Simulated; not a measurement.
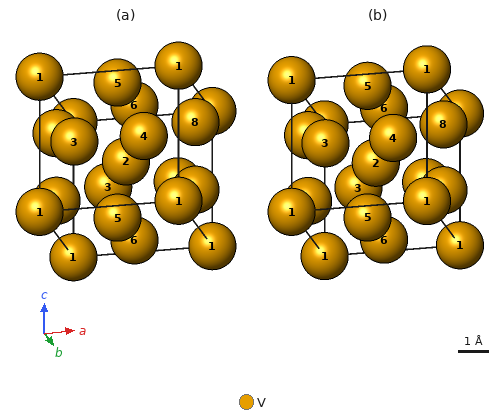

The structure of solid V (a generated structure, set up in Pm-3n) before (left) and after (right) a relaxation, at one scale.

Style: spheres-only. Shown: the cell of the calculation, from a free direction.

Phase: A15.

The calculation used DFT, LDA (PW92), plane waves (420 eV) with PAW, scalar-relativistic.

The input:
```yaml
crystal:
  lattice:
    - [4.8003007812, 0.0, 0.0]
    - [0.0, 4.8003007812, 0.0]
    - [0.0, 0.0, 4.8003007812]
  atoms:
    - { symbol: V, position: [0.0, 0.0, 0.0] }
    - { symbol: V, position: [0.5, 0.5, 0.5] }
    - { symbol: V, position: [0.25, 0.0, 0.5] }
    - { symbol: V, position: [0.75, 0.0, 0.5] }
    - { symbol: V, position: [0.5, 0.25, 0.0] }
    - { symbol: V, position: [0.5, 0.75, 0.0] }
    - { symbol: V, position: [0.0, 0.5, 0.25] }
    - { symbol: V, position: [0.0, 0.5, 0.75] }
hamiltonian:
  xc: lda
  pseudopotentials:
    kind: paw
    paw:
      V: "pseudopotentials/V.paw"
basis:
  ecutwfc: 420
  fft_grid_basis: typed
kpoints:
  mp_grid: { grid: [5, 5, 5], shift: [0, 0, 0] }
magnetization:
  spin_polarized: false
scf:
  occupations: { method: fermi_dirac, width: 0.1 }
relax:
  max_steps: 60
  f_tol: 0.01
  cell: {}
```

Summarise the run.

Answer. After 4 accepted moves (6 points after the start) the energy has fallen by 47.3 meV per atom. All forces vanish by symmetry, so only the cell relaxes. Pressure: −13.87 GPa at the start and 0.00 GPa at the end. At 2 points the geometry stayed and the basis and grid were re-selected for the new cell (energy shift of 0.3 meV per atom at most each time). The atoms keep their places relative to the cell (all moves are under 0.005 Å). Cell: a = b = c 4.800 → 4.678 Å (−2.5 %). Volume −7.4 %. Near-neighbour distances that change, for instance: V3–V5 2.940 → 2.865 Å, V1–V3 2.683 → 2.615 Å, V3–V4 2.400 → 2.339 Å. The space group stays Pm-3n (No. 223). The program noted that a PAW file was made for another functional than the run's.

Timing: the run behind this (8 atoms in its input) took 27 s of wall time on 2 threads (processor not recorded). The program was a development build.
